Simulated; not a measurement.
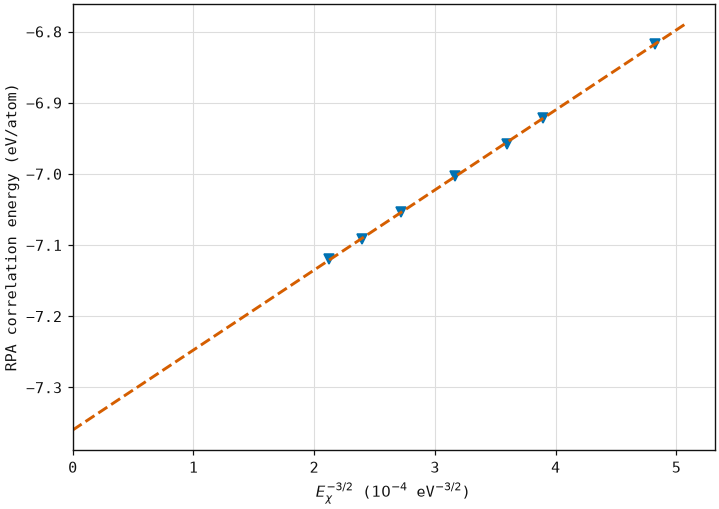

RPA correlation energy at response cutoffs from 163 to 281 eV.
SiC (P1, 2 atoms in the cell); RPA correlation and exact exchange on PBE orbitals, hand-made PAW set; cutoff 820 eV, 120 empty bands, 2×2×2 k-mesh.

Question: What is the value at infinite cutoff, and how much is still missing at the largest one?

Answer: About −7.36 eV per atom by a fit through all points (−7.35 from the last two alone), at the number of bands used. The largest cutoff gives −7.12, so about 240 meV per atom (3.3 %) is still missing. The error falls as the cutoff to the power −3/2, which is why the points lie on a line here.
